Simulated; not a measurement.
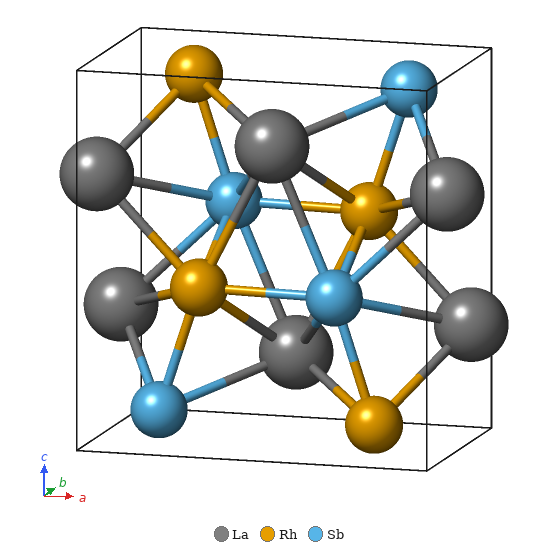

Structure drawing (ball-and-stick), viewed slightly off an axis. The lines enclose the conventional unit cell; boundary atoms appear with their images. Cell: a = 7.42 Å, b = 4.62 Å, c = 7.87 Å, α = 90.00°, β = 90.00°, γ = 90.00°.

The model is a generated cell, made by putting these elements into a known structure type (the compound may or may not exist in this form); its atoms and cell weren't optimised. A calculation with the program used it as input.

> What is this?

Formula: LaSbRh. Its lattice is primitive orthorhombic, its space group Pnma (No. 62). The cell has 12 atoms, namely 4 La, 4 Sb, 4 Rh. The coordination shell of La holds six Rh and six Sb (about 3.1 to 3.4 Å to Rh, 3.2 to 3.3 Å to Sb). About every Rh there are six La and four Sb (about 3.1 to 3.4 Å to La, 2.7 to 2.9 Å to Sb). About every Sb there are six La and four Rh (about 3.2 to 3.3 Å to La, 2.7 to 2.9 Å to Rh). The bonds build a three-dimensional framework.

Method: DFT, PAW plane waves, PBE, spin-orbit; plane waves up to 420 eV, k-point mesh 4×5×3, Fermi-Dirac smearing of 0.1 eV, no moments seeded, so the run stays non-magnetic, spinor wavefunctions.

> Is the electronic structure metallic or gapped?

No gap: in this calculation bands cross the Fermi level.

> Predict the Bader charges.

La +1.36 e; Sb -0.41 e; Rh -0.94 e.

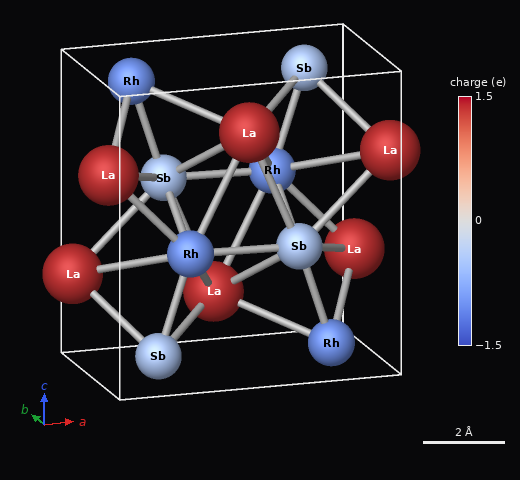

The atoms coloured by those charges. The run's cell of 12 atoms is drawn.

> Is this the optimised geometry for these settings?

No. The largest force is 0.18 eV/Å, on La. The pressure is 5.7 GPa, so the cell would expand.

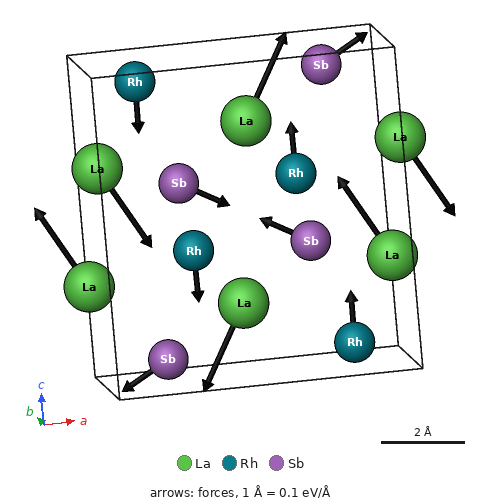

The forces as arrows. The run's cell of 12 atoms is drawn.

The run behind this (12 atoms in its input) needed 2.8 min of wall time on 4 threads (processor not recorded). The program was a development build.
